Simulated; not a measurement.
NaCl

```
Na Cl
1.0
     4.54201    0.00000    0.00000
    -2.27100    3.93350    0.00000
     0.00000    0.00000   25.45122
Na Cl
1 1
Direct
  0.00000 0.00000 0.29468
  0.66667 0.33333 0.29468
```

A structure generated by program, which may or may not match a known phase.

Theory: DFT LDA, scalar-relativistic, plane waves, PAW.

Predict the valence pseudo-density and electron localisation function between the atoms.

Na–Cl (2.62 Å): the density is about 0.21 e/Å³ at the midpoint; the ELF peaks at about 0.90 in the valence shell of Cl, 0.8 Å from its nucleus, and falls to about 0 next to Na; a closed-shell, largely ionic contact.
Bader's partition of the density gives Na +0.86 and Cl −0.86 e.

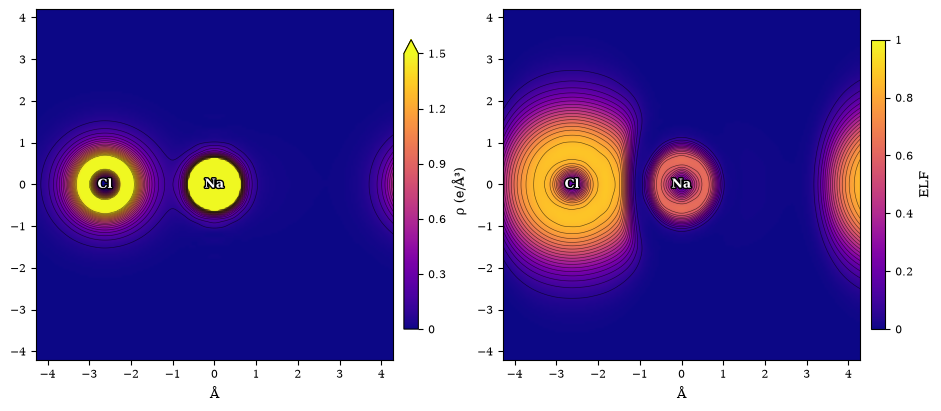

Computed valence pseudo-density and electron localisation function on the (110) plane of the calculation cell, a cut from vacuum to vacuum, in this order. 

The density is the valence pseudo-density of a PAW calculation; it isn't the true density close to the nuclei.

Cost: the LDA single point behind this (2 atoms in its input) took 36 s (wall time) on one thread of Arm Neoverse V2, with a peak memory of 0.47 GiB. The command was `dft run input.yaml --threads 1 --pin off --max-ram 2048MiB --backend cpu --events-out ev --progress --plain --runs-dir out`. The host was shared, and the program was a development build.
